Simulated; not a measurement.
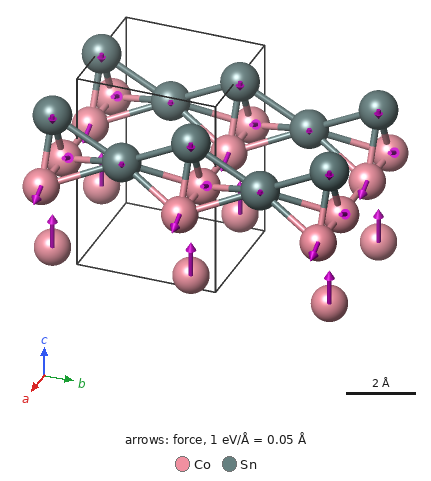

Starting geometry of solid Co₃Sn₂ (a generated structure, set up in Pmm2) (coarse preliminary run) with the computed forces as purple arrows. A ball-and-stick model of the cell of the calculation, repeated 2 × 2 × 1 with one cell outlined, seen from a free direction.

Computed with DFT PBE, scalar-relativistic, plane waves, PAW.

The input:
```yaml
crystal:
  lattice:
    - [3.85158588, 0.0, 0.0]
    - [0.0, 4.37401585, 0.0]
    - [0.0, 0.0, 6.29678576]
  atoms:
    - { symbol: Co, position: [0.5, 0.0, 0.2583156], spin: 3.0 }
    - { symbol: Co, position: [0.72853028, 0.0, 0.66114121], spin: 3.0 }
    - { symbol: Co, position: [0.27146972, 0.0, 0.66114121], spin: 3.0 }
    - { symbol: Sn, position: [0.5, 0.5, 0.790254] }
    - { symbol: Sn, position: [0.5, 0.0, 0.96903304] }
basis:
  ecutwfc: 420
kpoints:
  mp_grid: { grid: [4, 4, 4] }
hamiltonian:
  xc: pbe
scf:
  occupations: { method: gaussian, width: 0.1 }
  lower_state_search: "off"
output:
  forces: true
  stress: true
  eigenvalues: true
  populations: true
magnetization:
  spin_polarized: true
relax:
  adjacent_minimum: "off"
  f_tol: 0.04
  max_steps: 70
  cell: { stress_tol: 0.4 }
```

Run as
```bash
dft run input.yaml --threads 4 --pin off --max-ram 8192MiB --backend cpu --events-out ev --progress --plain --runs-dir out
```

Is this structure relaxed? If not, where do the atoms go?

Answer. It isn't relaxed: the largest force vector, on Co1, is 22.40 eV/Å. The final displacements follow the starting forces only in part (cosine between the two patterns 0.51). Sn4 moves most relative to the cell: 1.37 Å along −c. Largest moves by element: Sn 1.37 Å, Co 0.87 Å. The volume changes by +27.1 %, with a 3.852 → 4.590 Å (+19.2 %), b 4.374 → 4.498 Å (+2.8 %), c 6.297 → 6.531 Å (+3.7 %). Among the contacts that change: Co1–Sn4 4.000 → 2.568 Å, Sn4–Sn5 2.460 → 3.610 Å, Co2–Co3 1.760 → 2.472 Å, Co1–Sn5 1.822 → 2.468 Å. New near contacts form: Co1–Sn4 (4.00 → 2.57 Å). Near contacts open: Sn4–Sn5 (2.46 → 3.61 Å). Bond angles that change, for instance: Sn4–Co3–Sn5 63.7° → 88.8°, Co2–Sn4–Co3 141.9° → 152.3°, Co2–Co3–Sn4 110.7° → 117.9°. The space group stays Pmm2 (No. 25). The energy falls by 2415 meV per atom in 12 accepted moves (14 points after the start). The largest force component goes from 22 to 0.034 eV/Å. The pressure goes from 55.74 to 0.13 GPa. The SCF was repeated twice at an unchanged geometry on a basis and grid sized afresh for the cell, which shifted the energy by 25.4 meV per atom at most. The program noted that the starting moments weren't kept. The run may lie on a higher electronic state than the lowest, so the end point isn't shown to be the ground-state structure. The run took 3.1 min on 4 threads of AMD EPYC 7R43 64-Core Processor (Zen 3), with other jobs on the host, peak memory 1.1 GiB.

Limits of the set-up: the k-point mesh may be coarse for a cell with partly filled bands.
